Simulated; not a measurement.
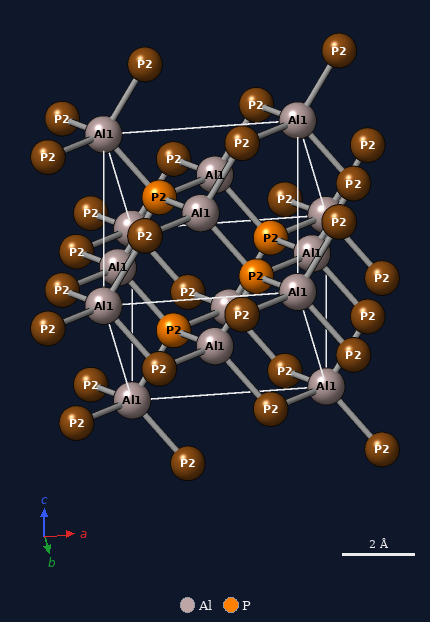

The structure (ball-and-stick view of the cell 4 times as large as that of the calculation, set on its symmetry axes, seen at an oblique angle; neighbours outside the cell are drawn fainter; atoms are numbered from 1 in the order of the input). An atom can appear more than once, as a periodic image.

## Wannier-function calculation, with input and output: AlP

The run: Wannier-function calculation of AlP (F-43m, 2 atoms in the cell). Method and program: DFT, PBE, plane waves, PAW.

The structure was built on a prototype by a generator. The geometry comes from this level: r2SCAN.

## Input file
```yaml
crystal:
  lattice:
    - [0.0, 2.7392572093, 2.7392572093]
    - [2.7392572093, 0.0, 2.7392572093]
    - [2.7392572093, 2.7392572093, 0.0]
  atoms:
    - { symbol: Al, position: [0.0, 0.0, 0.0] }
    - { symbol: P, position: [0.25, 0.25, 0.25] }
kpoints:
  mp_grid: { grid: [6, 6, 6] }
  band_path:
    path:
      - [[0.0, 0.0, 0.0], [-0.5, -0.5, -4.840198522671e-17], [-0.375, -0.375, 0.25]]
      - [[-0.375, -3.28076096366e-17, 0.375], [0.0, 0.0, 0.0], [-4.107724114287e-17, -5.737744682164e-18, 0.5], [-0.5, -0.25, 0.25], [-0.5, -0.5, -4.840198522671e-17]]
    npoints: 10
hamiltonian:
  xc: pbe
scf:
  occupations: { method: fixed }
  n_extra_bands: 6
output:
  forces: false
  stress: false
  eigenvalues: true
  wannier:
    kmesh: [6, 6, 6]
    projections: [{ species: P, l: s, shell: 3 }, { species: P, l: p, shell: 3 }]
    minimise: true
    write_hr: true
    conv_tol: 1.0e-08
    max_iter: 1000
    disentanglement: { window: [12.55, -3.05] }
```

Machine: 4 threads of Arm Neoverse V1, 24 GiB of memory available, shared host.

Run as:
```bash
dft run input.yaml --threads 4 --pin off --max-ram 3686MiB --backend cpu --events-out ev --progress --plain --runs-dir out
```

## Log
```
Error: invalid value for `output.wannier.disentanglement.window`: [12.55, -3.05] eV must be finite with min < max
```

## What the run reported

```tsv
quantity	value
outcome	refused by the program
space group (tolerance 0.01 Å)	F-43m (216)
```

## Diagnosis

Some settings of this run were drawn to be unusual or wrong. The program refused the input: “invalid value for `output.wannier.disentanglement.window`: [12.55, -3.05] eV must be finite with min < max”

Run time: the run behind this (2 atoms in its input) lasted 0.05 s of wall time on 4 threads of Arm Neoverse V1. The machine was shared, so the time is rough. The program was a development build.
